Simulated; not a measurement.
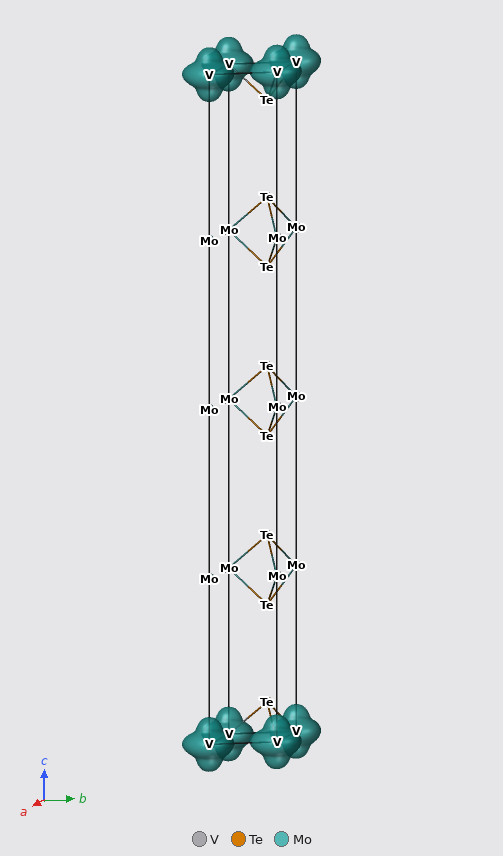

*VTe8Mo3. Isosurfaces of the spin density (up minus down) at +0.03 (teal) and −0.03 e/Å³ (pink), seen slightly off an axis. Sticks mark near contacts.*

Space group P-6m2; a structure generated by program, which may or may not match a known phase; spin-polarised.

Computed with DFT PBE, scalar-relativistic, plane waves, PAW.

```cif
data_structure
_symmetry_space_group_name_H-M 'P 1'
_symmetry_Int_Tables_number 1
_cell_length_a 3.5660
_cell_length_b 3.5660
_cell_length_c 34.7842
_cell_angle_alpha 90.000
_cell_angle_beta 90.000
_cell_angle_gamma 120.000
_cell_volume 383.06
loop_
_atom_site_label
_atom_site_type_symbol
_atom_site_fract_x
_atom_site_fract_y
_atom_site_fract_z
_atom_site_occupancy
V1 V 0.00000 0.00000 0.00000 1
Te1 Te 0.33333 0.66667 0.19587 1
Te2 Te 0.33333 0.66667 0.44813 1
Te3 Te 0.33333 0.66667 0.70040 1
Te4 Te 0.33333 0.66667 0.94933 1
Te5 Te 0.33333 0.66667 0.05067 1
Te6 Te 0.33333 0.66667 0.29960 1
Te7 Te 0.33333 0.66667 0.55187 1
Te8 Te 0.33333 0.66667 0.80413 1
Mo1 Mo 0.00000 0.00000 0.24773 1
Mo2 Mo 0.00000 0.00000 0.50000 1
Mo3 Mo 0.00000 0.00000 0.75227 1
```

> Describe the spin distribution.

The largest spin moments sit on V: +1.0 μB in one cell of 12 atoms, with smaller moments on other sites: Te (up to −0.06 μB): parallel main moments, as the calculation's own cell holds one site of this kind. The cell of the calculation (12 atoms) carries 1.0 μB of net spin moment. Only one sign reaches the isovalue.

Timing: the PBE cell relaxation behind this (12 atoms in its input) took 3.2 min (wall time) on 4 threads of Arm Neoverse V1, with a peak memory of 1.9 GiB. The command was `dft run input.yaml --threads 4 --pin off --max-ram 8192MiB --backend cpu --events-out ev --progress --plain --runs-dir out`. The host was shared, so the time is rough. The program was a development build.
